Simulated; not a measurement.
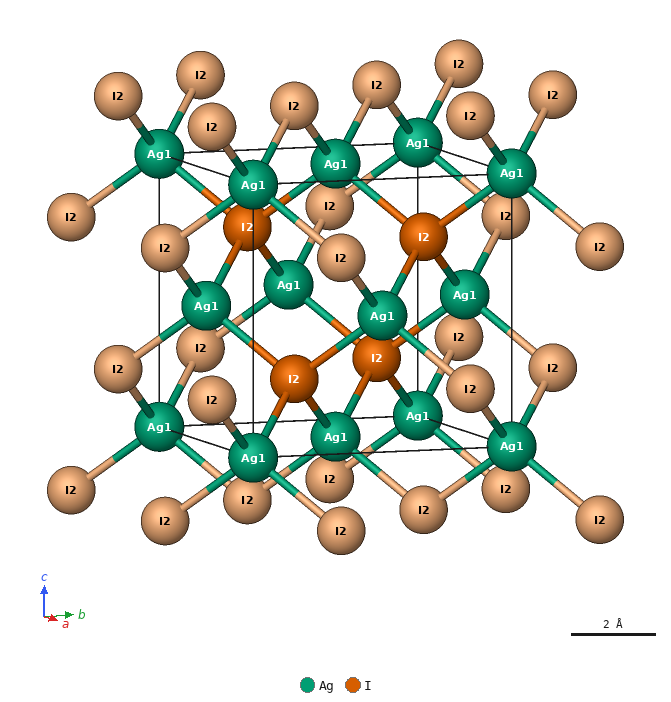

Fig. 1: The structure (ball-and-stick view of the cell 4 times as large as that of the calculation, set on its symmetry axes, seen slightly off an axis; neighbours outside the cell are drawn fainter; atoms are numbered from 1 in the order of the input). Near neighbours in the crystal (not all of them lie inside the picture): Ag has 4 I at 2.85 Å; I has 4 Ag at 2.85 Å.

AgI: single-point calculation

AgI (F-43m, 2 atoms in the cell), computed with DFT, PBEsol, plane waves, PAW, no spin polarisation.

The structure was built on a prototype by a generator. The geometry comes from this level: r2SCAN. It belongs to a series of runs on one base structure; here: basis.ecutwfc = 250. Figures and captions count atoms from 1; the log counts them from 0 in places.

## The program's output
```
Warning: basis.ecutwfc = 250 eV is below the records' recommended 420 eV, and the density's cutoff is lower with it unless basis.ecutrho_ratio is high enough to keep the records' density cutoff: compare with a run at a higher cutoff
scf.n_extra_bands = 4 over 18 filled bands (N_el = 36.0): the run solves 22 bands
Engine: dft, aarch64-unknown-linux-gnu
Pseudopotentials: kind: paw
Pseudopotential: Ag, paw, valence charge 19, recommended cutoff 420 eV (normal), Ag.paw
Pseudopotential: I, paw, valence charge 17, recommended cutoff 420 eV (normal), I.paw
Functional definition: PBEsol
  exchange = pbesol_x
  correlation = pbesol_c
Crystal: 2 atoms, lattice volume = 71.130 Å³
Basis set: ecut = 250 eV, 609 PW (Γ), exchange–correlation on 48×48×48 points (8 copies of the dense FFT grid, shifted against one another)
Bands: 22, of which v1, the nominal top of the filled ones, is band 18 counted from 1 (17 counted from 0)
Symmetry: 24 space group operations
Space group: F-43m (ITA 216), of the structure as read, at distance tolerance 4.1e-5 Å
k-points: 8 of 64 (time reversal used)
Non-local potential: Ag, projectors of the file, l = 0: 3, l = 1: 2, l = 2: 2, l = 3: 1
Non-local potential: I, projectors of the file, l = 0: 2, l = 1: 2, l = 2: 2, l = 3: 2
PAW form: soft (Blöchl's): semilocal exchange-correlation on the pseudo side does not see the compensation charge
PAW frozen core: Ag, regenerated for the run's functional, and the local potential with it (the file was generated under x = pbe(κ = 0.804, μ = 0.2195149727645171), c = pbe(β = 0.06672455060314922))
PAW frozen core: I, regenerated for the run's functional, and the local potential with it (the file was generated under x = pbe(κ = 0.804, μ = 0.2195149727645171), c = pbe(β = 0.06672455060314922))
PAW one-centre angular grid: Ag, 590 points (default); XC on 64 Gauss nodes
PAW one-centre angular grid: I, 590 points (default); XC on 64 Gauss nodes
Initial density: superposition of atomic densities (neutral atoms: chi_scale 0, normalization atom), corrected by the library's trained network
Initial wavefunctions: pseudopotential atomic-orbital guess
Functional: x = pbesol(κ = 0.804, μ = 0.12345679012345678), c = pbesol(β = 0.046)
SCF iter   1: F=—  HF=-14952.661003 eV  |F-HF|=—  |Δ(HF+E_count)|=         —  Δρ=2.32e-2  dr2=1.90e-1  ethr=1.77e-3  ⟨swp⟩=5.5  Hψ=683  notcnv=0  defer=15
preconditioner: auto → none  [insulator: Δε(μ)=1.067 eV  Ē_g=9.313 eV  n_scr=14 (ndim 8)  ℏωp=18.7 eV  f_vac=0.222  ε∞_Penn≈5.0]
SCF iter   2: F=—  HF=-14952.586836 eV  |F-HF|=—  |Δ(HF+E_count)|=   7.42e-2  Δρ=8.25e-3  dr2=5.01e-2  ethr=5.28e-4  ⟨swp⟩=2.0  Hψ=403  notcnv=0  defer=13
SCF iter   3: F=—  HF=-14952.575837 eV  |F-HF|=—  |Δ(HF+E_count)|=   1.10e-2  Δρ=3.83e-3  dr2=3.03e-3  ethr=1.39e-4  ⟨swp⟩=2.0  Hψ=258  notcnv=0  defer=13
SCF iter   4: F=—  HF=-14952.576069 eV  |F-HF|=—  |Δ(HF+E_count)|=   2.32e-4  Δρ=9.89e-4  dr2=4.55e-4  ethr=8.41e-6  ⟨swp⟩=2.1  Hψ=356  notcnv=0  defer=13
SCF iter   5: F=—  HF=-14952.576090 eV  |F-HF|=—  |Δ(HF+E_count)|=   2.06e-5  Δρ=1.90e-4  dr2=1.53e-5  ethr=1.26e-6  ⟨swp⟩=2.5  Hψ=275  notcnv=0  defer=13
SCF iter   6: F=—  HF=-14952.576127 eV  |F-HF|=—  |Δ(HF+E_count)|=   3.73e-5  Δρ=2.06e-5  dr2=1.67e-7  ethr=4.24e-8  ⟨swp⟩=2.4  Hψ=288  notcnv=0  defer=13
SCF iter   7: F=-14952.576127 eV  HF=-14952.576127 eV  |F-HF|=9.50e-10  |Δ(HF+E_count)|=   9.37e-9  Δρ=2.90e-6  dr2=4.19e-9  ethr=2.78e-10  ⟨swp⟩=7.4  Hψ=819  notcnv=0
SCF 1 converged in 7 iterations: F = -14952.576127 eV  dr2 = 4.19e-9
  greatest PAW one-centre occupation: 1.005 electrons in one spin orbital (limit 2), on the I atom at site 1 (counted from 0), in its partial waves of l = 2
SCF converged after 7 iterations
Free energy (F): -14952.576127 eV
Harris-Foulkes:  -14952.576127 eV  (|F-HF|=9.50e-10)
Internal energy: -14952.576127 eV  (E = F + TS)
E sigma→0 (E₀):  -14952.576127 eV
Fermi energy:    6.117445 eV
--- Per-component energies (eV) ---
  E_band       = -805.466166
  E_kinetic    = 730.937506
  E_local      = -5590.763651  (includes V_loc(G=0)·N_el)
  E_nonlocal   = -13.288393
  E_hartree    = 2633.116105
  E_xc         = -311.217991
  E_vxc        = -363.125610  (∫ρ·V_xc dr)
  E_paw        = -8572.707095  (= ΣΔE_a)
  E_vpaw       = -835.464779  (= ΣTr[D̂ρ^β])
  E_aug_tail   = 0.006636  (compensation charges beyond the density's cutoff)
  E_ewald      = -3829.394126
  E_core_change = 0.734881  (= ΣΔE_core)
  E_smearing   = -0.000000  (= −TS)
  E_closure    = -0.000000  (closes the sum)
  Σ components = -14952.576127   (vs F -14952.576127, Δ=0.00e0)
--- Forces (eV/Å), atoms counted from 1 ---
  atom   1  Ag     0.00000000    -0.00000000    -0.00000000
  atom   2  I     -0.00000000     0.00000000     0.00000000
  max |Σ_I F_I| component: 1.85e-17 eV/Å
--- Stress (GPa, compression-positive) ---
       -0.924178       0.000000       0.000000
       -0.000000      -0.924178       0.000000
       -0.000000       0.000000      -0.924178
  P = ⅓ Tr σ = -0.9242 GPa (-9.242 kbar)
--- Band table (eV; the first three rows and the last of 8) ---
  k-point 0: bands = ["-84.7627", "-48.1498", "-48.1498", "-48.1498", "-38.7420", "-38.7420", "-38.7385", "-38.7385", "-38.7385", "-6.5242", "2.0692", "2.0692", "2.0692", "3.1358", "3.1358", "6.1174", "6.1174", "6.1174", "7.3314", "11.9484", "11.9484", "11.9484"]
  k-point 1: bands = ["-84.7645", "-48.1638", "-48.1589", "-48.1589", "-38.7812", "-38.7812", "-38.7561", "-38.7561", "-38.7540", "-6.4034", "2.0319", "2.1351", "2.1351", "3.0936", "3.0936", "4.4468", "5.7621", "5.7621", "8.6215", "11.7741", "12.3734", "12.3734"]
  k-point 2: bands = ["-84.7640", "-48.1669", "-48.1545", "-48.1545", "-38.7763", "-38.7763", "-38.7722", "-38.7416", "-38.7416", "-6.2694", "2.1962", "2.2273", "2.2273", "3.1271", "3.1271", "3.2274", "5.4397", "5.4397", "8.8150", "12.3966", "12.3966", "13.1435"]
  k-point 7: bands = ["-84.7649", "-48.1672", "-48.1668", "-48.1639", "-38.7857", "-38.7834", "-38.7833", "-38.7790", "-38.7684", "-6.1874", "2.1189", "2.3621", "2.5098", "3.0255", "3.3248", "3.3650", "4.0933", "4.5367", "10.7658", "11.3032", "12.4465", "13.1555"]
```

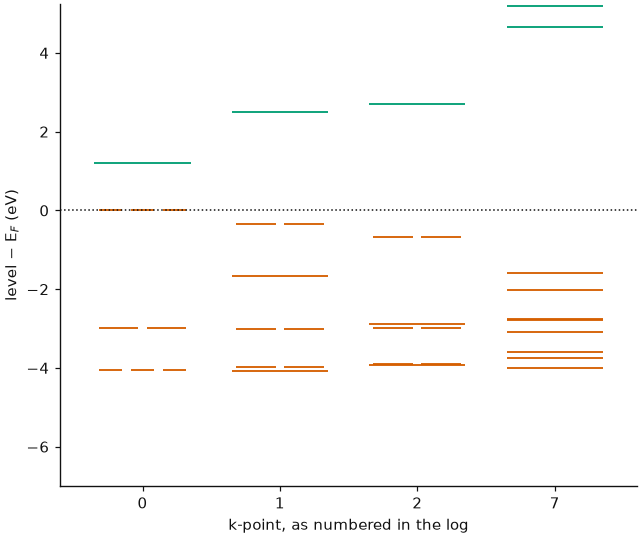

Fig. 2: Kohn–Sham levels near the Fermi level (dotted) at the few k-points that the log prints; levels within 0.02 eV of each other stand side by side. Among these points the highest filled and lowest empty levels are 1.21 eV apart, which is the gap on the mesh.

This output came from the following input.

## Input file
```yaml
crystal:
  lattice:
    - [0.0, 3.2885749246, 3.2885749246]
    - [3.2885749246, 0.0, 3.2885749246]
    - [3.2885749246, 3.2885749246, 0.0]
  atoms:
    - { symbol: Ag, position: [0.0, 0.0, 0.0] }
    - { symbol: I, position: [0.25, 0.25, 0.25] }
kpoints:
  mp_grid: { grid: [4, 4, 4] }
hamiltonian:
  xc: pbesol
scf:
  occupations: { method: fixed }
  n_extra_bands: 4
output:
  forces: true
  stress: true
  eigenvalues: true
basis:
  ecutwfc: 250
```

Launch command:
```bash
dft run input.yaml --threads 4 --pin off --max-ram 3686MiB --backend cpu --events-out ev --progress --plain --runs-dir out
```

## Summary

- outcome: converged
- space group (tolerance 0.01 Å): F-43m (216)
- electrons treated: 36
- free energy: −14952.5761 eV
- Fermi energy: 6.117 eV
- gap on the k-point mesh: 1.21 eV
- pressure: −0.92 GPa
- largest force (length of the vector): under 0.001 eV/Å
- hardware: 4 threads of Arm Neoverse N1, 54 GiB of memory available, shared host
- wall time: 0.76 s (CPU time 1.6 s)
- peak memory: 0.35 GiB

## Remarks

Settings noted for this run: basis.ecutwfc = 250. The program warns: the cutoff is below the recommended one.
